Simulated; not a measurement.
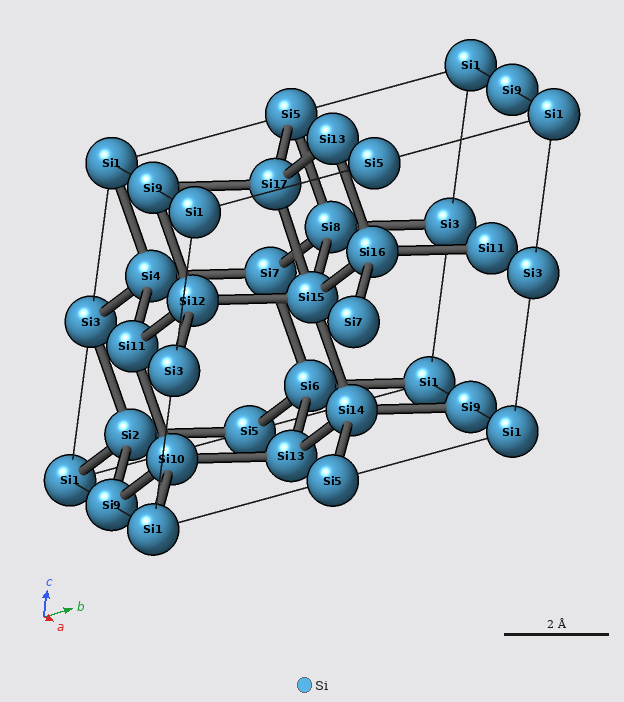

*The input geometry (ball-and-stick view of the cell of the calculation, seen slightly off an axis; atoms are numbered from 1 in the order of the input).*

## Geometry relaxation, with input and output: Si

System: Si (defect cell, 17 atoms in the cell).
Method: DFT LDA, scalar-relativistic, plane waves, PAW, PAW set soft_1, no spin polarisation.

It belongs to a series of runs on one base structure; here: end point A relaxed. Figures and captions count atoms from 1; the log counts them from 0 in places.

Log:
```
Warning: [file] the record states the generating functional pbe (its physics header spells it `PBE`), which answers neither for hamiltonian.xc's functional nor for the lda family's — results may be inconsistent (PPs are generated against a specific XC)
Engine: dft, aarch64-unknown-linux-gnu
Pseudopotentials: kind: paw
Pseudopotential: Si, paw, valence charge 4, recommended cutoff 420 eV (normal), [file]
Functional definition: SPW92
  exchange = slater_x
  correlation = pw_c
Crystal: 17 atoms, lattice volume = 320.206 Å³
Basis set: ecut = 420 eV, 6231 PW (Γ)
Bands: 51, of which v1, the nominal top of the filled ones, is band 34 counted from 1 (33 counted from 0)
Symmetry: 1 space group operations
Space group: P1 (ITA 1), of the structure as read, at distance tolerance 6.8e-5 Å
k-points: 8
Non-local potential: Si, projectors of the file, l = 0: 2, l = 1: 2, l = 2: 1
PAW form: soft (Blöchl's): semilocal exchange-correlation on the pseudo side does not see the compensation charge
PAW frozen core: Si, regenerated for the run's functional, and the local potential with it (the file was generated under x = pbe(κ = 0.804, μ = 0.2195149727645171), c = pbe(β = 0.06672455060314922))
PAW one-centre angular grid: Si, 110 points (default); XC on 64 Gauss nodes
Initial density: superposition of atomic densities (chi_scale 0.1, normalization cell)
Initial wavefunctions: pseudopotential atomic-orbital guess
Functional: x = slater, c = lda
SCF iter   1: F=—  HF=-10345.420812 eV  |F-HF|=—  |Δ(HF+E_count)|=         —  Δρ=4.50e-2  dr2=7.08e0  ethr=3.10e-3  ⟨swp⟩=9.2  Hψ=2357  notcnv=0  defer=24
preconditioner: auto → Resta (q_TF=auto, 2.107 Å⁻¹)  ε∞=5.4  [insulator: Δε(μ)=0.057 eV  Ē_g=8.120 eV  σ=0.020 eV  W_gap=0.63  n_scr=58 (ndim 8)  ℏωp=17.1 eV  f_vac=0.000  D(μ)=19.21/eV (n_scr^D=180)  ε∞_Penn≈5.4]
SCF iter   2: F=—  HF=-10343.858922 eV  |F-HF|=—  |Δ(HF+E_count)|=    1.56e0  Δρ=2.53e-2  dr2=2.18e0  ethr=3.10e-3  ⟨swp⟩=3.5  Hψ=823  notcnv=0  defer=76
SCF iter   3: F=—  HF=-10343.160273 eV  |F-HF|=—  |Δ(HF+E_count)|=   6.99e-1  Δρ=2.22e-3  dr2=2.59e-2  ethr=3.10e-3  ⟨swp⟩=2.8  Hψ=617  notcnv=0  defer=76
SCF iter   4: F=—  HF=-10343.159511 eV  |F-HF|=—  |Δ(HF+E_count)|=   7.62e-4  Δρ=9.86e-4  dr2=3.69e-3  ethr=3.81e-5  ⟨swp⟩=3.0  Hψ=636  notcnv=0  defer=77
SCF iter   5: F=—  HF=-10343.160226 eV  |F-HF|=—  |Δ(HF+E_count)|=   7.15e-4  Δρ=1.52e-4  dr2=2.11e-4  ethr=5.42e-6  ⟨swp⟩=2.9  Hψ=594  notcnv=0  defer=77
SCF iter   6: F=-10343.160223 eV  HF=-10343.160224 eV  |F-HF|=6.40e-7  |Δ(HF+E_count)|=   1.87e-6  Δρ=2.55e-5  dr2=2.72e-6  ethr=3.31e-8  ⟨swp⟩=3.5  Hψ=1491  notcnv=0
SCF 1 converged in 6 iterations: F = -10343.160223 eV  dr2 = 2.72e-6
  greatest PAW one-centre occupation: 0.717 electrons in one spin orbital (limit 2), on the Si atom at site 16 (counted from 0), in its partial waves of l = 0
relax step   1: F+E_penalty+E_count = -10343.16022311 eV  Δ(F+E_penalty+E_count) = +0.000e0 eV  max|allowed force component| = 6.936e-1 eV/Å  Δτ_max = 0.0000 Å  (6 SCF iters, dr2 threshold 2.25e-5 eV, accepted)
Initial density: handed on by an earlier stage of this run
Initial wavefunctions: those handed on with the density
iter 1 solved again at ethr=5.25e-5 eV; its pass at ethr=3.10e-3 eV (dr2=3.57e-2 eV) is discarded
SCF iter   1: F=—  HF=-10343.273377 eV  |F-HF|=—  |Δ(HF+E_count)|=         —  Δρ=2.00e-3  dr2=4.25e-2  ethr=5.25e-5  ⟨swp⟩=2.4  Hψ=1301  notcnv=0  defer=77
preconditioner: auto → Resta (q_TF=auto, 2.107 Å⁻¹)  ε∞=5.6  [insulator: Δε(μ)=0.208 eV  Ē_g=7.939 eV  σ=0.020 eV  W_gap=0.65  n_scr=58 (ndim 8)  ℏωp=17.1 eV  f_vac=0.000  D(μ)=19.27/eV (n_scr^D=180)  ε∞_Penn≈5.6]
SCF iter   2: F=—  HF=-10343.265088 eV  |F-HF|=—  |Δ(HF+E_count)|=   8.29e-3  Δρ=7.88e-4  dr2=2.43e-3  ethr=5.25e-5  ⟨swp⟩=3.0  Hψ=588  notcnv=0  defer=77
SCF iter   3: F=—  HF=-10343.264597 eV  |F-HF|=—  |Δ(HF+E_count)|=   4.91e-4  Δρ=2.83e-4  dr2=2.26e-4  ethr=3.57e-6  ⟨swp⟩=2.6  Hψ=531  notcnv=0  defer=77
SCF iter   4: F=-10343.264550 eV  HF=-10343.264552 eV  |F-HF|=2.70e-6  |Δ(HF+E_count)|=   4.42e-5  Δρ=3.46e-5  dr2=6.51e-6  ethr=4.42e-8  ⟨swp⟩=3.0  Hψ=1432  notcnv=0
SCF 2 converged in 4 iterations: F = -10343.264550 eV  dr2 = 6.51e-6
  greatest PAW one-centre occupation: 0.718 electrons in one spin orbital (limit 2), on the Si atom at site 16 (counted from 0), in its partial waves of l = 0
relax step   2: F+E_penalty+E_count = -10343.26454974 eV  Δ(F+E_penalty+E_count) = -1.043e-1 eV  max|allowed force component| = 2.621e-1 eV/Å  Δτ_max = 0.0319 Å  (4 SCF iters, dr2 threshold 3.01e-5 eV, accepted)
SCF iter   1: F=—  HF=-10343.286698 eV  |F-HF|=—  |Δ(HF+E_count)|=         —  Δρ=1.51e-3  dr2=2.03e-2  ethr=3.72e-4  ⟨swp⟩=4.1  Hψ=966  notcnv=0  defer=77
preconditioner: auto → Resta (q_TF=auto, 2.107 Å⁻¹)  ε∞=5.6  [insulator: Δε(μ)=0.237 eV  Ē_g=7.936 eV  σ=0.020 eV  W_gap=0.65  n_scr=58 (ndim 8)  ℏωp=17.1 eV  f_vac=0.000  D(μ)=19.35/eV (n_scr^D=180)  ε∞_Penn≈5.6]
SCF iter   2: F=—  HF=-10343.282662 eV  |F-HF|=—  |Δ(HF+E_count)|=   4.04e-3  Δρ=6.44e-4  dr2=1.41e-3  ethr=2.99e-5  ⟨swp⟩=3.0  Hψ=600  notcnv=0  defer=77
SCF iter   3: F=—  HF=-10343.282316 eV  |F-HF|=—  |Δ(HF+E_count)|=   3.46e-4  Δρ=2.15e-4  dr2=1.08e-4  ethr=2.07e-6  ⟨swp⟩=2.4  Hψ=550  notcnv=0  defer=77
SCF iter   4: F=-10343.282297 eV  HF=-10343.282297 eV  |F-HF|=3.99e-7  |Δ(HF+E_count)|=   1.89e-5  Δρ=2.57e-5  dr2=2.04e-6  ethr=6.31e-9  ⟨swp⟩=3.8  Hψ=1666  notcnv=0
SCF 3 converged in 4 iterations: F = -10343.282297 eV  dr2 = 2.04e-6
relax step   3: F+E_penalty+E_count = -10343.28229687 eV  Δ(F+E_penalty+E_count) = -1.775e-2 eV  max|allowed force component| = 1.573e-2 eV/Å  Δτ_max = 0.0443 Å  (4 SCF iters, dr2 threshold 4.29e-6 eV, accepted)
iter 1 solved again at ethr=3.00e-9 eV; its pass at ethr=3.10e-3 eV (dr2=2.04e-6 eV) is discarded
SCF iter   1: F=—  HF=-10343.282297 eV  |F-HF|=—  |Δ(HF+E_count)|=         —  Δρ=2.57e-5  dr2=2.04e-6  ethr=3.00e-9  ⟨swp⟩=1.0  Hψ=1008  notcnv=0  defer=77
preconditioner: auto → Resta (q_TF=auto, 2.107 Å⁻¹)  ε∞=5.7  [insulator: Δε(μ)=0.235 eV  Ē_g=7.934 eV  σ=0.020 eV  W_gap=0.66  n_scr=58 (ndim 8)  ℏωp=17.1 eV  f_vac=0.000  D(μ)=19.30/eV (n_scr^D=180)  ε∞_Penn≈5.7]
SCF iter   2: F=—  HF=-10343.282297 eV  |F-HF|=—  |Δ(HF+E_count)|=   1.47e-7  Δρ=1.53e-5  dr2=7.36e-7  ethr=3.00e-9  ⟨swp⟩=1.0  Hψ=331  notcnv=0  defer=77
SCF iter   3: F=-10343.282297 eV  HF=-10343.282297 eV  |F-HF|=1.05e-9  |Δ(HF+E_count)|=   3.84e-8  Δρ=1.57e-6  dr2=1.32e-8  ethr=1.47e-10  ⟨swp⟩=3.0  Hψ=1535  notcnv=0
SCF 4 converged in 3 iterations: F = -10343.282297 eV  dr2 = 1.32e-8
relax step   4: F+E_penalty+E_count = -10343.28229708 eV  Δ(F+E_penalty+E_count) = -2.125e-7 eV  max|allowed force component| = 1.581e-2 eV/Å  Δτ_max = 0.0000 Å  (3 SCF iters, accepted)
```

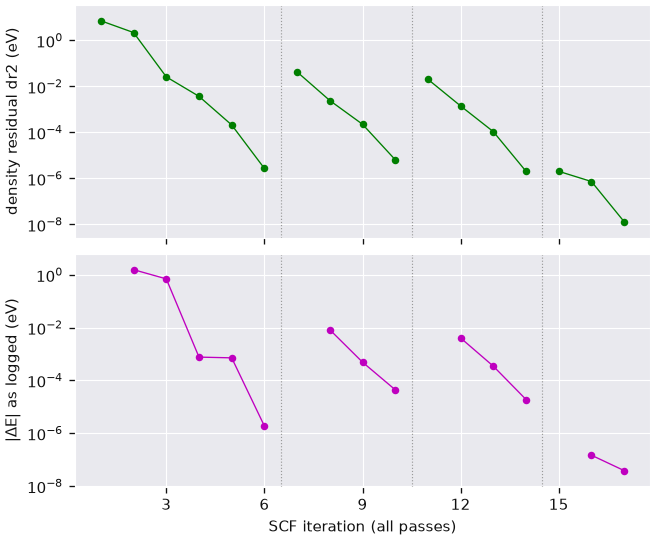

*Convergence of the self-consistent field: density residual dr2 and size of the energy change against the SCF iteration. The dotted lines part the SCF passes of the relaxation: geometry steps, rejected trials and re-solves on a re-selected basis.*

The passes take 6, 4, 4 and 3 iterations.

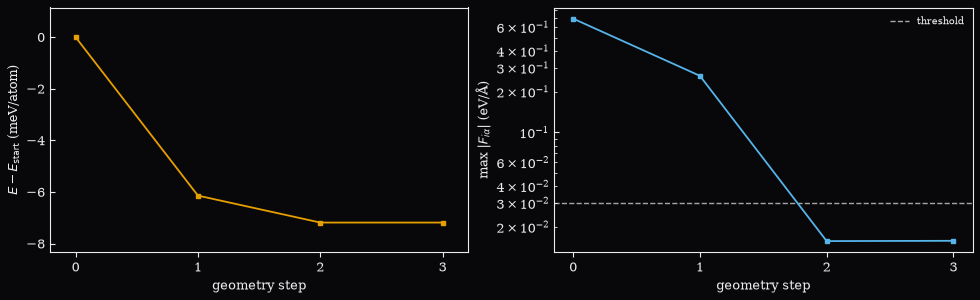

*Progress of the relaxation, step by step (the first geometry is step 0 here and step 1 in the log).*

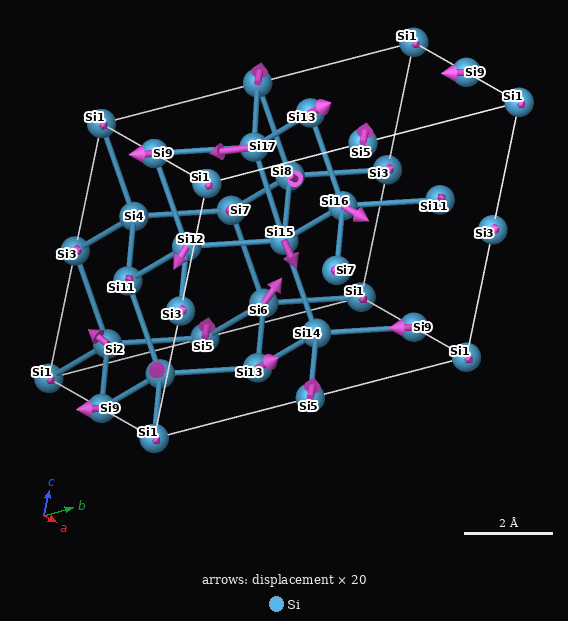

*The starting structure with the displacements as pink arrows, magnified 20 times (ball-and-stick view of the cell of the calculation, seen slightly off an axis).*

After 3 geometry steps the energy has fallen by 7.2 meV per atom. The largest force component goes from 0.69 to 0.016 eV/Å. The atom that moves furthest is Si17 (0.060 Å). The lattice vectors keep their values. Among the contacts that change: Si13–Si17 2.293 → 2.385 Å, Si15–Si17 2.349 → 2.387 Å, Si13–Si14 2.351 → 2.315 Å, Si10–Si13 2.351 → 2.383 Å. Among the angles that change: Si13–Si17–Si15 111.6° → 109.5°. (Atoms are counted from 1 in the order of the input.)

```
SCF converged after 3 iterations
Free energy (F): -10343.282297 eV
Harris-Foulkes:  -10343.282297 eV  (|F-HF|=1.05e-9)
Internal energy: -10343.278438 eV  (E = F + TS)
E sigma→0 (E₀):  -10343.280367 eV
Entropy (-TS):   -0.003860 eV (-0.227 meV/atom)
Fermi energy:    7.091198 eV
--- Per-component energies (eV) ---
  E_band       = 100.761315
  E_kinetic    = 706.143629
  E_local      = -423.988390  (includes V_loc(G=0)·N_el)
  E_nonlocal   = 405.870958
  E_hartree    = 135.906393
  E_xc         = -958.343837
  E_vxc        = -824.770633  (∫ρ·V_xc dr)
  E_paw        = -8244.144754  (= ΣΔE_a)
  E_vpaw       = -34.307546  (= ΣTr[D̂ρ^β])
  E_aug_tail   = 0.000619  (compensation charges beyond the density's cutoff)
  E_ewald      = -1966.156680
  E_core_change = 1.433624  (= ΣΔE_core)
  E_smearing   = -0.003860  (= −TS)
  E_closure    = -0.000000  (closes the sum)
  Σ components = -10343.282297   (vs F -10343.282297, Δ=0.00e0)
--- Forces (eV/Å), atoms counted from 1 ---
  atom   1  Si    -0.01503321    -0.00748823    -0.01197743
  atom   2  Si     0.00684690     0.00384769     0.00716212
  atom   3  Si     0.00475644     0.01244156     0.00002763
  atom   4  Si    -0.00200133    -0.00027702    -0.00288685
  atom   5  Si     0.00435988    -0.00076579     0.00175878
  atom   6  Si    -0.00589649    -0.00239043     0.00857458
  atom   7  Si    -0.00483085    -0.00977710    -0.00940571
  atom   8  Si     0.00982922     0.00162881     0.01141351
  atom   9  Si    -0.00361794     0.00688323    -0.00259191
  atom  10  Si     0.00273513    -0.00430005     0.00677504
  atom  11  Si    -0.01105007    -0.00368898    -0.01580732
  atom  12  Si     0.00482713     0.00499645     0.00963468
  atom  13  Si     0.00384620     0.00277527     0.00484515
  atom  14  Si    -0.00008232     0.00131985    -0.00076769
  atom  15  Si     0.00200414     0.00060752     0.00418507
  atom  16  Si     0.00575105    -0.00121782    -0.00892814
  atom  17  Si    -0.00243664    -0.00459157    -0.00200052
  max |Σ_I F_I| component: 1.10e-5 eV/Å
--- Relaxed structure (4 steps of the walk, 4 accepted, 0 SCFs on fresh bases) ---
  F+E_penalty+E_count = -10343.28229708 eV   max|allowed force component| = 1.581e-2 eV/Å
  atoms:
    - { symbol: Si, position: [0.0005605879543811885, 0.0009684141227438522, -0.001292829217524755] }
    - { symbol: Si, position: [0.1220157127119689, 0.12229759992336872, 0.12805504326295125] }
    - { symbol: Si, position: [0.0004961524943734704, 0.0007233013906637449, 0.5003786780012404] }
    - { symbol: Si, position: [0.12512352900864715, 0.1252278153562844, 0.62502765266229] }
    - { symbol: Si, position: [-0.005622488127612346, 0.502168611504364, 0.002023653048387475] }
    - { symbol: Si, position: [0.1219249811899058, 0.6284583203224139, 0.12824211397534852] }
    - { symbol: Si, position: [0.000905330015430944, 0.49881338029489786, 0.5005784166142739] }
    - { symbol: Si, position: [0.12220563439492393, 0.6282003041310957, 0.622051215786555] }
    - { symbol: Si, position: [0.5018370741677656, -0.005078626413518056, 0.001811006491149153] }
    - { symbol: Si, position: [0.6281449630344029, 0.12233679854164686, 0.1280437220054555] }
    - { symbol: Si, position: [0.4987690823933828, 0.0011268116232114878, 0.5003936006832032] }
    - { symbol: Si, position: [0.6280943468302911, 0.12238996825404608, 0.6219504205907154] }
    - { symbol: Si, position: [0.5020401415408344, 0.5024125087730689, 0.0017492957086030492] }
    - { symbol: Si, position: [0.6250563347101853, 0.6255956310560636, 0.12484175981925494] }
    - { symbol: Si, position: [0.502195328489744, 0.5023188867409973, 0.49416229328228745] }
    - { symbol: Si, position: [0.6285217497480052, 0.6286350057373203, 0.62161478178186] }
    - { symbol: Si, position: [0.3751632394433702, 0.37572546864133166, 0.8749105755039501] }
```

Trajectory as extended XYZ (Å, eV, eV/Å), 4 frames, from step=1 to step=4:
```
17
Lattice="0.0000 5.4300 5.4300 5.4300 0.0000 5.4300 5.4300 5.4300 0.0000" Properties=species:S:1:pos:R:3:forces:R:3 step=1 energy=-10343.16022
Si    0.0000    0.0000    0.0000   -0.0497  -0.0646   0.1013
Si    1.3575    1.3575    1.3575   -0.0120   0.0167  -0.4014
Si    2.7150    2.7150    0.0000    0.0593   0.0451   0.0678
Si    4.0725    4.0725    1.3575   -0.0018  -0.0002  -0.0025
Si    2.7150    0.0000    2.7150    0.3212  -0.3736  -0.4126
Si    4.0725    1.3575    4.0725    0.5463  -0.0411  -0.0367
Si    5.4300    2.7150    2.7150   -0.0783   0.1068  -0.0692
Si    6.7875    4.0725    4.0725    0.0138  -0.4637  -0.0037
Si    0.0000    2.7150    2.7150   -0.2876   0.2431  -0.3005
Si    1.3575    4.0725    4.0725   -0.0536   0.4987  -0.0522
Si    2.7150    5.4300    2.7150    0.1034  -0.0752  -0.0513
Si    4.0725    6.7875    4.0725   -0.4235   0.0262  -0.0199
Si    2.7150    2.7150    5.4300    0.6579   0.6936   0.6353
Si    4.0725    4.0725    6.7875    0.0609   0.0162   0.0870
Si    5.4300    5.4300    5.4300   -0.4732  -0.4469   0.3726
Si    6.7875    6.7875    6.7875   -0.0289  -0.0317   0.5769
Si    6.8248    6.7982    4.1255   -0.3543  -0.1492  -0.4909
17
Lattice="0.0000 5.4300 5.4300 5.4300 0.0000 5.4300 5.4300 5.4300 0.0000" Properties=species:S:1:pos:R:3:forces:R:3 step=2 energy=-10343.26455
Si   -0.0056   -0.0063    0.0093    0.0276   0.0338  -0.0476
Si    1.3571    1.3579    1.3363   -0.0010  -0.0025  -0.1265
Si    2.7203    2.7192    0.0062   -0.0347  -0.0289  -0.0379
Si    4.0708    4.0721    1.3550    0.0022   0.0005   0.0030
Si    2.7239   -0.0120    2.7014    0.1247  -0.1268  -0.1255
Si    4.0969    1.3562    4.0710    0.1721   0.0019  -0.0011
Si    5.4216    2.7251    2.7070    0.0361  -0.0467   0.0325
Si    6.7878    4.0491    4.0722   -0.0037  -0.1442  -0.0032
Si   -0.0091    2.7217    2.7054   -0.0814   0.0818  -0.0806
Si    1.3557    4.0967    4.0706    0.0018   0.1558   0.0007
Si    2.7245    5.4226    2.7087   -0.0474   0.0369   0.0270
Si    4.0503    6.7882    4.0717   -0.1325  -0.0033  -0.0013
Si    2.7331    2.7351    5.4468    0.2594   0.2621   0.2570
Si    4.0808    4.0746    6.7993   -0.0029   0.0006  -0.0043
Si    5.4145    5.4156    5.4399   -0.1562  -0.1567   0.1523
Si    6.7863    6.7864    6.8117   -0.0009   0.0011   0.1833
Si    6.8160    6.7959    4.1130   -0.1631  -0.0653  -0.2276
17
Lattice="0.0000 5.4300 5.4300 5.4300 0.0000 5.4300 5.4300 5.4300 0.0000" Properties=species:S:1:pos:R:3:forces:R:3 step=3 energy=-10343.28230
Si   -0.0018   -0.0040    0.0083   -0.0150  -0.0074  -0.0119
Si    1.3594    1.3579    1.3266    0.0068   0.0038   0.0071
Si    2.7210    2.7197    0.0066    0.0047   0.0124   0.0000
Si    4.0739    4.0733    1.3594   -0.0020  -0.0002  -0.0028
Si    2.7378   -0.0195    2.6962    0.0043  -0.0008   0.0017
Si    4.1089    1.3584    4.0746   -0.0058  -0.0024   0.0086
Si    5.4267    2.7231    2.7135   -0.0048  -0.0098  -0.0093
Si    6.7889    4.0413    4.0747    0.0098   0.0016   0.0114
Si   -0.0177    2.7348    2.6974   -0.0037   0.0069  -0.0027
Si    1.3596    4.1061    4.0751    0.0028  -0.0043   0.0068
Si    2.7233    5.4255    2.7144   -0.0110  -0.0037  -0.0157
Si    4.0418    6.7877    4.0751    0.0048   0.0050   0.0096
Si    2.7376    2.7356    5.4542    0.0037   0.0026   0.0047
Si    4.0749    4.0719    6.7910    0.0000   0.0013  -0.0007
Si    5.4109    5.4102    5.4545    0.0020   0.0007   0.0041
Si    6.7889    6.7882    6.8264    0.0058  -0.0012  -0.0089
Si    6.7910    6.7879    4.0773   -0.0024  -0.0046  -0.0020
17
Lattice="0.0000 5.4300 5.4300 5.4300 0.0000 5.4300 5.4300 5.4300 0.0000" Properties=species:S:1:pos:R:3:forces:R:3 step=4 energy=-10343.28230
Si   -0.0018   -0.0040    0.0083   -0.0150  -0.0075  -0.0120
Si    1.3594    1.3579    1.3266    0.0068   0.0038   0.0072
Si    2.7210    2.7197    0.0066    0.0048   0.0124   0.0000
Si    4.0739    4.0733    1.3594   -0.0020  -0.0003  -0.0029
Si    2.7378   -0.0195    2.6962    0.0044  -0.0008   0.0018
Si    4.1089    1.3584    4.0746   -0.0059  -0.0024   0.0086
Si    5.4267    2.7231    2.7135   -0.0048  -0.0098  -0.0094
Si    6.7889    4.0413    4.0747    0.0098   0.0016   0.0114
Si   -0.0177    2.7348    2.6974   -0.0036   0.0069  -0.0026
Si    1.3596    4.1061    4.0751    0.0027  -0.0043   0.0068
Si    2.7233    5.4255    2.7144   -0.0111  -0.0037  -0.0158
Si    4.0418    6.7877    4.0751    0.0048   0.0050   0.0096
Si    2.7376    2.7356    5.4542    0.0038   0.0028   0.0048
Si    4.0749    4.0719    6.7910   -0.0001   0.0013  -0.0008
Si    5.4109    5.4102    5.4545    0.0020   0.0006   0.0042
Si    6.7889    6.7882    6.8264    0.0058  -0.0012  -0.0089
Si    6.7910    6.7879    4.0773   -0.0024  -0.0046  -0.0020
```

The run was set up as follows.

Input file:
```yaml
crystal:
  lattice:
    - [0.0, 5.43, 5.43]
    - [5.43, 0.0, 5.43]
    - [5.43, 5.43, 0.0]
  atoms:
    - { symbol: Si, position: [0.0, 0.0, 0.0] }
    - { symbol: Si, position: [0.125, 0.125, 0.125] }
    - { symbol: Si, position: [0.0, 0.0, 0.5] }
    - { symbol: Si, position: [0.125, 0.125, 0.625] }
    - { symbol: Si, position: [0.0, 0.5, 0.0] }
    - { symbol: Si, position: [0.125, 0.625, 0.125] }
    - { symbol: Si, position: [0.0, 0.5, 0.5] }
    - { symbol: Si, position: [0.125, 0.625, 0.625] }
    - { symbol: Si, position: [0.5, 0.0, 0.0] }
    - { symbol: Si, position: [0.625, 0.125, 0.125] }
    - { symbol: Si, position: [0.5, 0.0, 0.5] }
    - { symbol: Si, position: [0.625, 0.125, 0.625] }
    - { symbol: Si, position: [0.5, 0.5, 0.0] }
    - { symbol: Si, position: [0.625, 0.625, 0.125] }
    - { symbol: Si, position: [0.5, 0.5, 0.5] }
    - { symbol: Si, position: [0.625, 0.625, 0.625] }
    - { symbol: Si, position: [0.3774317, 0.3823202, 0.8745414] }
basis:
  ecutwfc: 420.0
kpoints:
  mp_grid: { grid: [2, 2, 2] }
hamiltonian:
  xc: lda
  pseudopotentials: { kind: paw, paw: { folder: soft_1 } }
scf:
  occupations: { method: gaussian, width: 0.02 }
  lower_state_search: "off"
relax:
  f_tol: 0.03
  max_steps: 60
  adjacent_minimum: "off"
```

Launched with:
```bash
dft run input.yaml --threads 1 --pin off --max-ram 3072MiB --backend cpu --events-out ev --progress --plain --runs-dir out
```

Results in brief:

| quantity | value |
| --- | --- |
| outcome | converged |
| electrons treated | 68 |
| free energy | −10343.2823 eV |
| Fermi energy | 7.091 eV |
| final volume | 320.21 Å³ |
| largest force (length of the vector) at the end | 0.021 eV/Å |
| hardware | 1 thread of Arm Neoverse V2, 24 GiB of memory available, shared host |
| wall time | 14 s |
| peak memory | 0.45 GiB |

Remarks:

The program warns: the PAW datasets were made with another functional. The k-point mesh may be coarse for a cell of this size, so the results may not be converged.
